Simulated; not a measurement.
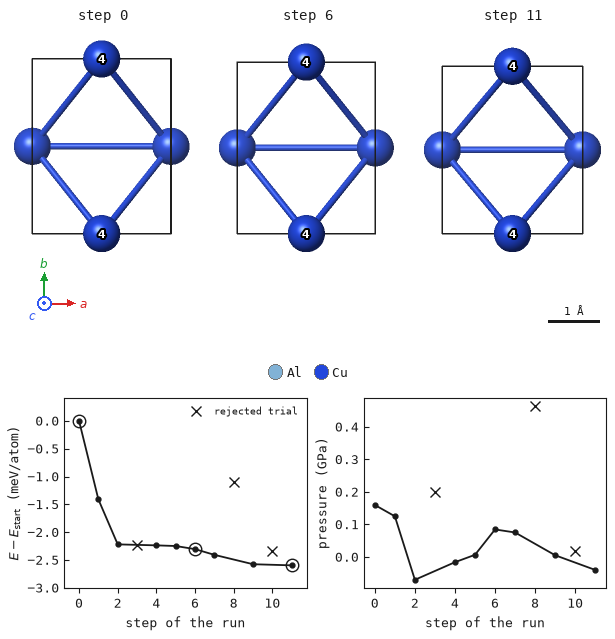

Frames of a relaxation of solid AlCu3 (a generated structure, set up in Pmmm), marked on the history of the run. Style: ball-and-stick. Shown: the cell of the calculation, along the c axis.

Method: DFT PBE, scalar-relativistic, plane waves, PAW. Set-up: plane-wave cutoff 420 eV; k-point mesh 16 × 14 × 10; occupations gaussian; smearing width 0.1 eV; no spin polarisation; cell and atoms relaxed; force threshold 0.01 eV/Å; at most 80 steps.

> What happens along the run?

The run was cut off at its time limit before the program reported convergence, but its last step already meets the force threshold: the largest component is 0.00022 eV/Å against 0.01 eV/Å. The pressure is within 0.04 GPa of its target. No atom moves by more than 0.005 Å relative to the cell. The drawn cell changes at constant volume: a 2.768 → 2.800 Å (+1.1 %), b 3.490 → 3.343 Å (−4.2 %), c 5.221 → 5.387 Å (+3.2 %). Near-neighbour distances that change, for instance: Cu–Cu 2.648 → 2.738 Å, Al–Cu 2.610 → 2.693 Å, Cu–Cu 2.573 → 2.648 Å, Cu–Cu 2.768 → 2.800 Å. The space group stays Pmmm (No. 47). After 8 accepted moves (11 points after the start) the energy has fallen by 2.6 meV per atom. Largest force component: 0.013 eV/Å at the start, 0.00022 eV/Å at the end. Pressure: 0.16 GPa at the start and −0.04 GPa at the end. The line search rejected the trial steps at points 3, 8, 10 of the run, counted from 0. From step 0 to 6: energy −2.3 meV per atom. From step 6 to 11: energy −0.3 meV per atom.

Time and hardware: the PBE cell relaxation behind this (4 atoms in its input) was stopped at its time limit after 9.5 min of wall time on one thread of Arm Neoverse V2, with a peak memory of 0.77 GiB. The command was `dft run input.yaml --threads 1 --pin off --max-ram 3072MiB --backend cpu --events-out ev --progress --plain --runs-dir out`. The host was shared, and the program was a development build.
